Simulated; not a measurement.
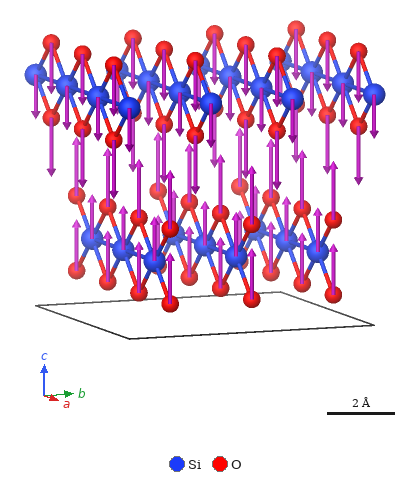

This is a relaxation of a free-standing layer of SiO2 (a generated structure, set up in Pmmn) (coarse preliminary run). The starting structure is drawn; purple arrows show the displacements (the part carried along by the change of the cell is left out), at their true length.

The picture is a ball-and-stick view of the 3 × 3 repeat of the cell, outlined in the plane, without the vacuum, seen slightly off an axis.

These are results of DFT PBE+D3(BJ), scalar-relativistic, plane waves, PAW, not measurements.

Input
```yaml
crystal:
  lattice:
    - [2.55836723, 0.0, 0.0]
    - [0.0, 2.64981499, 0.0]
    - [0.0, 0.0, 22.0]
  atoms:
    - { symbol: Si, position: [0.5, 0.5, 0.38874865] }
    - { symbol: Si, position: [0.0, 0.0, 0.61125135] }
    - { symbol: O, position: [0.0, 0.5, 0.33681548] }
    - { symbol: O, position: [0.0, 0.5, 0.44068182] }
    - { symbol: O, position: [0.5, 0.0, 0.55931818] }
    - { symbol: O, position: [0.5, 0.0, 0.66318452] }
  periodic: [true, true, false]
basis:
  ecutwfc: 420
kpoints:
  mp_grid: { grid: [6, 6, 1] }
hamiltonian:
  xc: pbe
  dispersion: d3bj
scf:
  occupations: { method: gaussian, width: 0.1 }
  lower_state_search: "off"
output:
  forces: true
  stress: true
  eigenvalues: true
relax:
  adjacent_minimum: "off"
  f_tol: 0.04
  max_steps: 70
  cell: { stress_2d_tol: 0.16 }
```

Command:
```bash
dft run input.yaml --threads 1 --pin off --max-ram 2560MiB --backend cpu --events-out ev --progress --plain --runs-dir out
```

What happened in the run?

Answer. The largest moves relative to the cell and the layer's centre, 1.81 Å, are those of O4 and O5. O5 goes along the normal (−c). Largest moves by element: O 1.81 Å, Si 1.36 Å. In the plane the drawn cell goes a 7.675 → 8.170 Å (+6.4 %), b 7.949 → 10.127 Å (+27.4 %). Near-neighbour distances that change, for instance: Si1–O5 3.980 → 1.787 Å, Si1–Si2 5.230 → 3.072 Å, Si1–Si1 2.650 → 3.376 Å, Si1–O4 1.715 → 2.092 Å. New bonds form, among them: Si1–O5 (3.98 → 1.79 Å), Si2–O4 (3.98 → 1.79 Å). Among the angles between lasting bonds that change: O4–Si1–O4 96.5° → 81.2°, Si1–O4–Si1 96.5° → 81.2°, O3–Si1–O4 180.0° → 165.0°. Over 32 accepted moves (37 points after the start) the energy falls by 5.734 eV per cell of the calculation. Largest force component: 0.26 eV/Å at the start, 0.0036 eV/Å at the end. The SCF was repeated 5 times at an unchanged geometry on a basis and grid sized afresh for the cell, which shifted the energy by 0.265 eV per cell of the calculation at most. The program noted that it reset the height of the cell. The run took 4.9 min on 1 thread of Intel(R) Xeon(R) Platinum 8375C CPU @ 2.90GHz (Ice Lake), on a shared host, peak memory 0.59 GiB.
